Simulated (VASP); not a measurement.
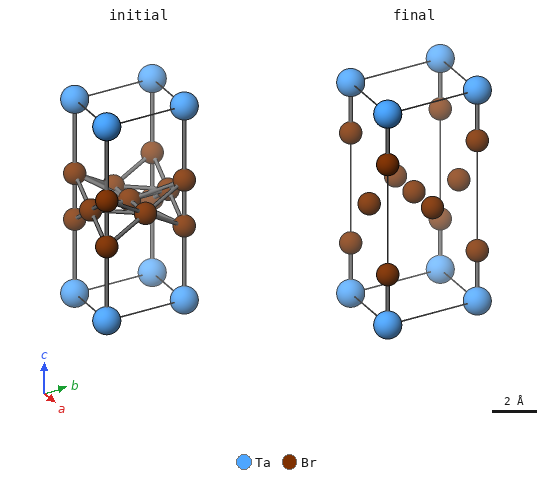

The structure of a crystal of TaBr5 (a generated structure, set up in P6/mmm) before (left) and after (right) a relaxation, at one scale.

A ball-and-stick model of the cell of the calculation, seen slightly off an axis.

The run lets cell and atoms move.

Computed with VASP 6.6.1, Kohn-Sham DFT of a periodic cell, PBE, VASP PAW PBE potentials, recommended.

Input
```
PREC = Normal
ENCUT = 520
EDIFF = 1E-4
ISMEAR = 0
SIGMA = 0.15
LREAL = False
LASPH = True
NELM = 60
ALGO = Fast
ISIF = 3
LWAVE = False
LCHARG = False
GGA = PE
IBRION = 2
NSW = 24
EDIFFG = -0.08
```

Command:
```bash
cat potpaw_PBE.64/Ta_pv/POTCAR potpaw_PBE.64/Br/POTCAR > POTCAR
mpirun -np 1 vasp_std > vasp.out
```

> What changed between the two?

The relaxation stopped without meeting its thresholds, so the last structure isn't shown to be converged. After 23 geometry steps the energy has fallen by 2456 meV per atom. The largest force component goes from 10 to 0.19 eV/Å. The pressure goes from 21.02 to −0.08 GPa. The largest moves relative to the cell, 1.42 Å, are those of Br atoms. Ta stays in place. The volume changes by +45.0 %, with a = b 5.128 → 5.925 Å (+15.5 %), c 9.126 → 9.917 Å (+8.7 %). Some distances before and after: Br–Br 2.159 → 5.177 Å, Br–Br 2.782 → 3.934 Å, Br–Ta 3.484 → 2.370 Å, Br–Br 2.564 → 2.962 Å. Near contacts open: Br–Br (2.16 → 5.18 Å), Br–Br (2.78 → 3.93 Å). The space group stays P6/mmm (No. 191). The volume changes by over a tenth within one run on a fixed set of plane waves, so the end point should be relaxed again from the new cell.

The PBE cell relaxation behind this (6 atoms in its input) lasted 5.6 min of wall time on one MPI rank of Intel Xeon 6975P-C (Granite Rapids). The host was shared with other jobs.
